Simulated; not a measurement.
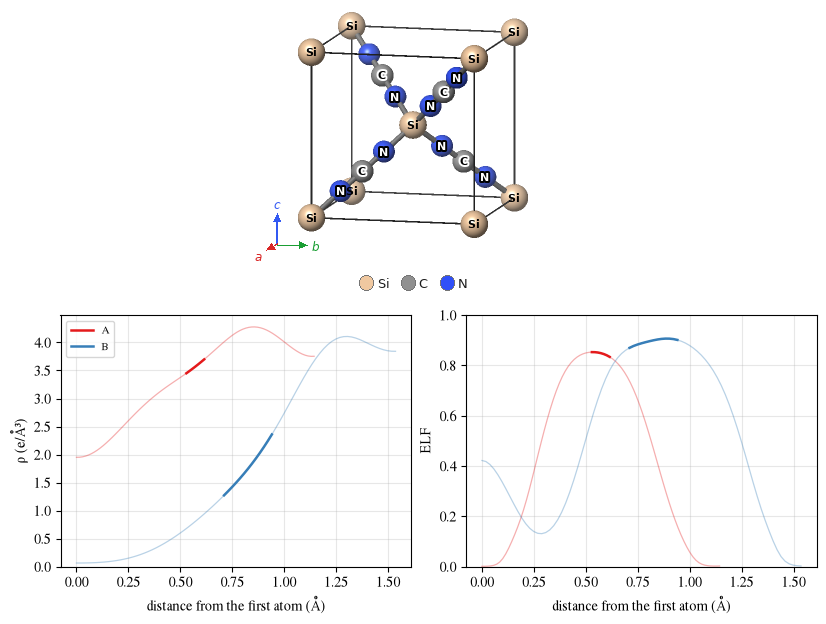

*SiC₂N₄. Valence pseudo-density and electron localisation function along straight lines between neighbouring atoms. Thin, pale parts lie inside the atomic spheres. The structure is drawn too.*

Space group Pn-3m; computed pressure about 34 GPa in this cell.

Method: DFT, LDA, plane-wave PAW, default files, scalar-relativistic.

Core electrons are frozen (PAW), and the valence fields are smoothed inside the atomic spheres.

Which curve belongs to which contact (C–N and Si–N)? The first atom named is at distance zero.

Curve A: C–N (1.14 Å): ρ at the midpoint is about 3.6 e/Å³; the ELF peaks at about 0.85 between the atoms (inside overlapping PAW spheres, so only a guide); a multiple bond. Curve B: Si–N (1.54 Å): the density is about 1.5 e/Å³ at the midpoint; the ELF peaks at about 0.90 between the atoms (a polar covalent bond).

Run time: the run behind this (14 atoms in its input) took 3.5 s of wall time on 4 threads of Arm Neoverse V1, with a peak memory of 0.63 GiB. The host was shared, so the time is rough. The program was a development build.
